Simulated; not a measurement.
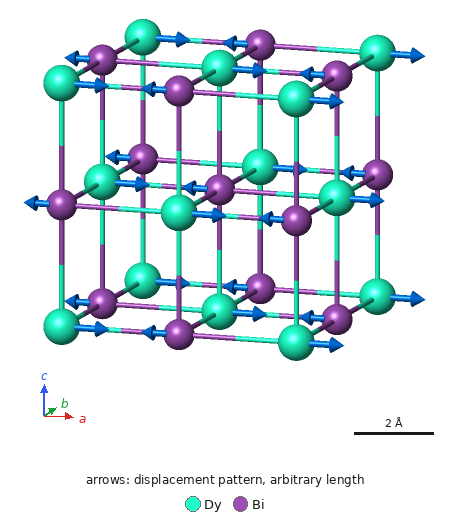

The lowest optical mode of solid DyBi (a generated structure), space group Fm-3m (No. 225), at the zone centre. The blue arrows give the relative displacements of the atoms. The picture is a ball-and-stick view of the conventional cell (4 times the calculation's cell), seen slightly off an axis. Lengths and directions refer to the drawn axes.

The calculation used DFT PBE, scalar-relativistic, plane waves, PAW; 4f electrons in the core of a trivalent norm-conserving potential. Settings: plane-wave cutoff 630 eV; k-point mesh 16 × 16 × 16; occupations fermi dirac; smearing width 0.15 eV; no spin polarisation.

The frequencies depend somewhat on the k-mesh and the smearing.

Q: Is the structure stable against all modes at this point?

A: Yes: this softest mode has a real frequency, and so have all others here. That speaks for this wave vector alone: the rest of the zone isn't judged here. This is the T₁u mode (triply degenerate; one member of the set is drawn) at 14.2 meV, the only optical level, infrared-active by symmetry. The Dy sublattice moves against the Bi sublattice, along a; the kinetic energy is shared as Dy 56 %, Bi 44 %. In this calculation the crystal has no gap, so free carriers would screen its infrared response.

Cost: the PBE phonon run behind this took 4.6 min (wall time) on one thread of Intel Xeon at 2.7 GHz, with a peak memory of 2 GiB. Launch command: `dft run input.yaml --threads 1 --pin off --max-ram 2560MiB --backend cpu --events-out ev --progress --plain --runs-dir out`. The host was shared with other jobs. The program was a development build.
